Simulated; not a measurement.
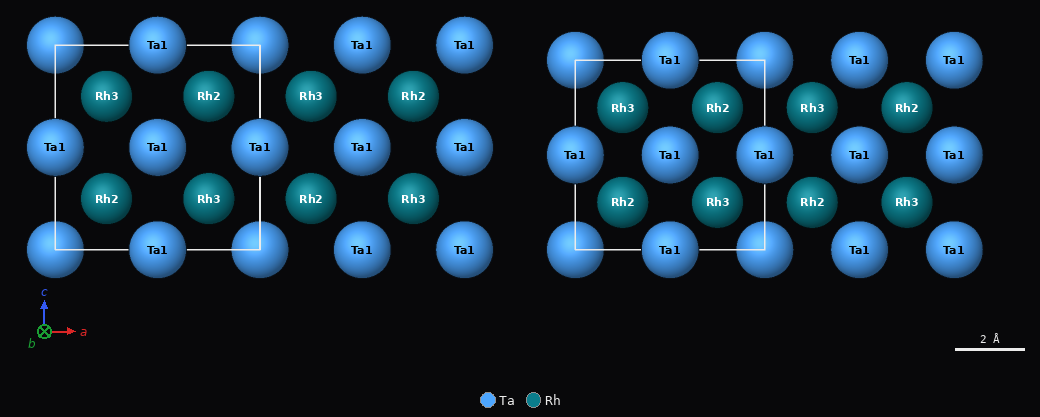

Two geometries of a crystal of TaRh2 (a generated structure, set up in Fm-3m) (coarse preliminary run), drawn at one scale. One is the start of a relaxation, the other its converged end. A spheres-only model of the conventional cell (4 times the calculation's cell), repeated 2 × 1 × 1 with one cell outlined, seen along the b axis. Lengths and directions refer to the drawn axes.

Method: DFT PBE, scalar-relativistic, plane waves, PAW. Settings: plane-wave cutoff 420 eV; k-point mesh 6 × 6 × 6; occupations gaussian; smearing width 0.1 eV; no spin polarisation; cell and atoms relaxed; force threshold 0.04 eV/Å; at most 70 steps.

### Which one is relaxed?

The left one is the relaxed one. Over 5 accepted moves (7 points after the start) the energy falls by 689 meV per atom. All forces vanish by symmetry, so only the cell relaxes. Pressure: 73.82 GPa at the start and 0.01 GPa at the end. The SCF was repeated twice at an unchanged geometry on a basis and grid sized afresh for the cell, which shifted the energy by 5.5 meV per atom at most. The atoms keep their places relative to the cell (all moves are under 0.005 Å). The volume changes by +25.9 %, with a = b = c 5.545 → 5.988 Å (+8.0 %). Near-neighbour distances that change, for instance: Rh2–Rh3 2.773 → 2.994 Å, Ta1–Rh2 2.401 → 2.593 Å. The space group stays Fm-3m (No. 225). Cost: 12 s on 1 thread of Arm Neoverse V1, with other jobs on the host, peak memory 0.32 GiB.
